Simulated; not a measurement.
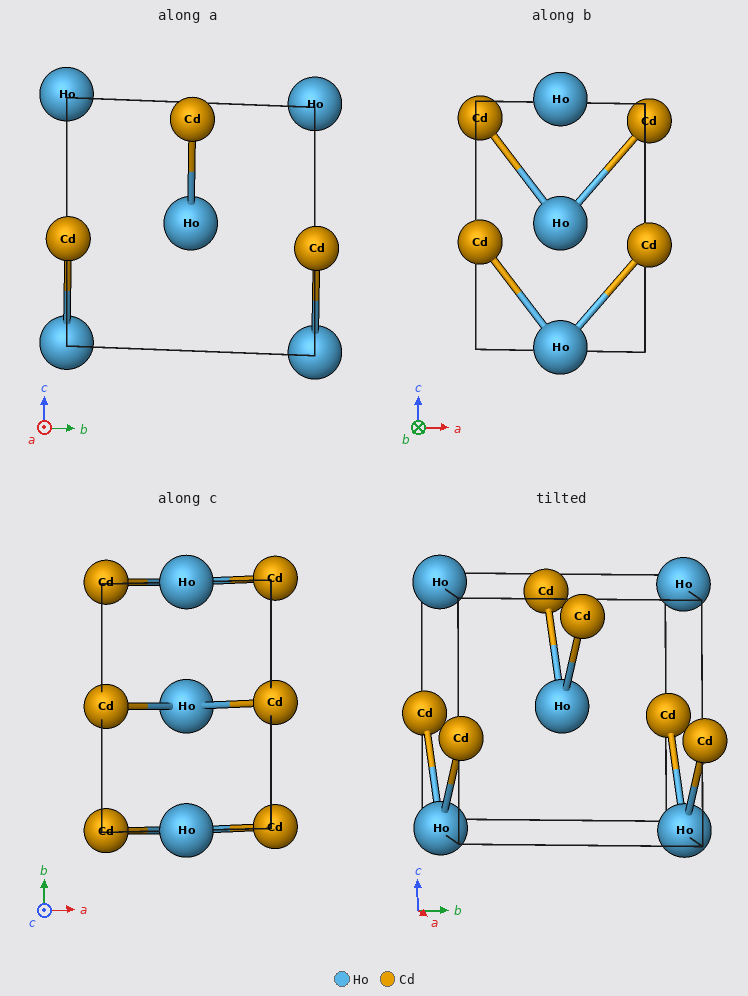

Structure drawing (ball-and-stick), viewed along the a axis, along the b axis, along the c axis and slightly off an axis. The drawn cell (a repeat of the simulation cell) is outlined; an atom on or near a face, edge or corner is repeated at each equivalent position.

Lattice parameters: a = 3.7913 Å, b = 5.5692 Å, c = 5.5668 Å, α = 92.263°, β = 91.036°, γ = 88.602°.

Question: Express the structure as a CIF in P1 with every atom of the cell, with free fractional coordinates to two decimals.

Answer:
```cif
data_structure
_symmetry_space_group_name_H-M 'P 1'
_symmetry_Int_Tables_number 1
_cell_length_a 3.7913
_cell_length_b 5.5692
_cell_length_c 5.5668
_cell_angle_alpha 92.263
_cell_angle_beta 91.036
_cell_angle_gamma 88.602
_cell_volume 117.40
loop_
_atom_site_label
_atom_site_type_symbol
_atom_site_fract_x
_atom_site_fract_y
_atom_site_fract_z
_atom_site_occupancy
Ho1 Ho 0.50 0.50 0.51 1
Cd1 Cd 0.03 0.51 0.93 1
Ho2 Ho 0.50 0.00 0.01 1
Cd2 Cd 0.03 0.01 0.43 1
```

Where the cell comes from: a generated cell, made by substituting some atoms of a known structure, with the atoms shaken. No relaxation was applied. A calculation with the program used it as input.

At this level of theory the cell isn't at rest (force components up to 0.9 eV/Å), so its distances can differ from those at equilibrium, the more so the softer the solid.

The run behind this (2 atoms in its input) took 17 s of wall time on one thread (processor not recorded). The program was a development build.
